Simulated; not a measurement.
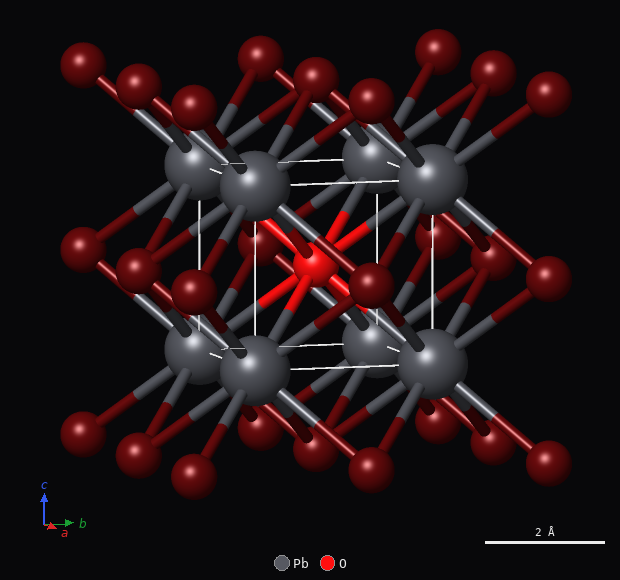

A ball-and-stick rendering, viewed slightly off an axis. Thin lines show the conventional unit cell, with boundary atoms drawn in all their periodic places. Bonded atoms from the next cells complete the picture, in fainter colours.

PbO, caesium chloride (CsCl, B2) type, space group Pm-3m (No. 221), a = 3.144 Å, b = 3.144 Å, c = 3.144 Å, α = 90.00°, β = 90.00°, γ = 90.00°. Its origin is a structure type filled with these elements by a generator (whether the compound takes this form wasn't checked). The cell was then strained or its atoms displaced on purpose. A calculation with the program used it as input.

This one geometry was computed with an electronic-structure code (DFT, plane waves, PAW) at three levels of theory: PBE, r2SCAN and HSE06. It was relaxed with r2SCAN and then strained.

Which level gives the highest pressure at this volume, and what does that say about its equilibrium volume?

Answer. Highest: PBE (7.3 GPa), which points to the largest equilibrium volume. Lowest, with the smallest volume: HSE06 (2.9 GPa). Levels within 0.5 GPa of each other can't be told apart.

How does the band gap change with the level of theory?

Answer. PBE: a gap of 0.08 eV, direct; r2SCAN: a gap of 0.13 eV, indirect; HSE06: a gap of 0.14 eV, indirect.

Collect the results in a table.

Answer.
| level | cutoff (eV) | k-mesh of the run's cell | gap (eV) | pressure (GPa) |
| --- | --- | --- | --- | --- |
| PBE | 420 | 8×8×8 | 0.08 | 7.3 |
| r2SCAN | 500 | 8×8×8 | 0.13 | 3.9 |
| HSE06 | 420 | 6×6×6 | 0.14 | 2.9 |

Gaps are taken on the k-mesh, the band path or extra points of each run.

Wall time of the runs with 2 atoms in the input: PBE single point, 1.6 s; r2SCAN single point, 2.8 s; HSE06 single point, 47 s. They ran on 4 threads (processor not recorded). Launch command: `dft run input.yaml --threads 4 --pin off --max-ram 3686MiB --backend cpu --events-out ev --progress --plain --runs-dir out`. Each time covers all that its run computed. The program was a development build.
